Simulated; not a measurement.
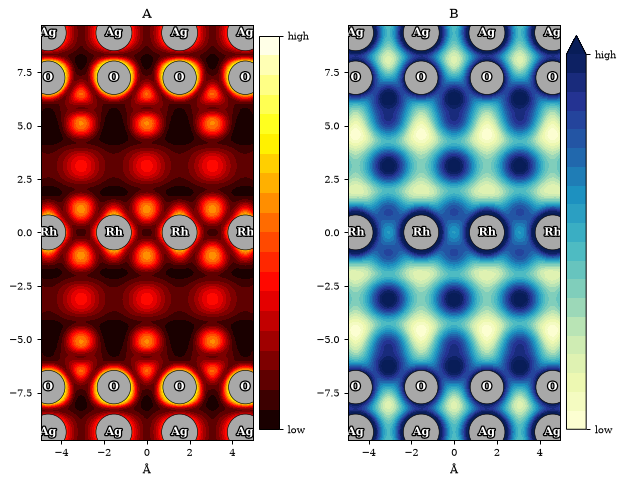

AgRhO2: 2 fields on the (100) plane of the conventional cell, with unlabelled colour scales. Grey discs cover the atomic cores.

Space group R-3m; started from the delafossite (3R) prototype, which need not be the ambient phase; computed pressure about 4 GPa in this cell; computed without spin polarisation.

Method: DFT, PBE, plane waves, PAW.

```xyz
12
Lattice="3.0745 0.0000 0.0000 -1.5372 2.6626 0.0000 0.0000 0.0000 18.6862" Properties=species:S:1:pos:R:3 pbc="T T T"
Ag    0.0000    0.0000    0.0000
Ag    1.5373    0.8875    6.2287
Ag    0.0000    1.7751   12.4575
Rh    0.0000    1.7751    3.1144
Rh    0.0000    0.0000    9.3431
Rh    1.5373    0.8875   15.5718
O     0.0000    0.0000    2.1037
O     1.5373    0.8875    8.3324
O     0.0000    1.7751   14.5612
O     1.5373    0.8875    4.1250
O     0.0000    1.7751   10.3539
O     0.0000    0.0000   16.5825
```

Match the panels to the quantities (electron localisation function and valence pseudo-density).

Answer. Panel A: electron localisation function. Panel B: valence pseudo-density. From the grid: Ag–O (2.10 Å): ρ is about 0.62 e/Å³ halfway; the ELF peaks at about 0.85 in the valence shell of O, 0.6 Å from its nucleus, and drops to about 0.15 between the two atoms (no localised pair shows between them).

Run time: the PBE single point behind this (4 atoms in its input) took 3.8 s (wall time) on 4 threads of Arm Neoverse V1, with a peak memory of 0.45 GiB. Command: `dft run input.yaml --threads 4 --pin off --max-ram 4608MiB --backend cpu --events-out ev --progress --plain --runs-dir out`. The host was shared, so the time is rough. The program was a development build.
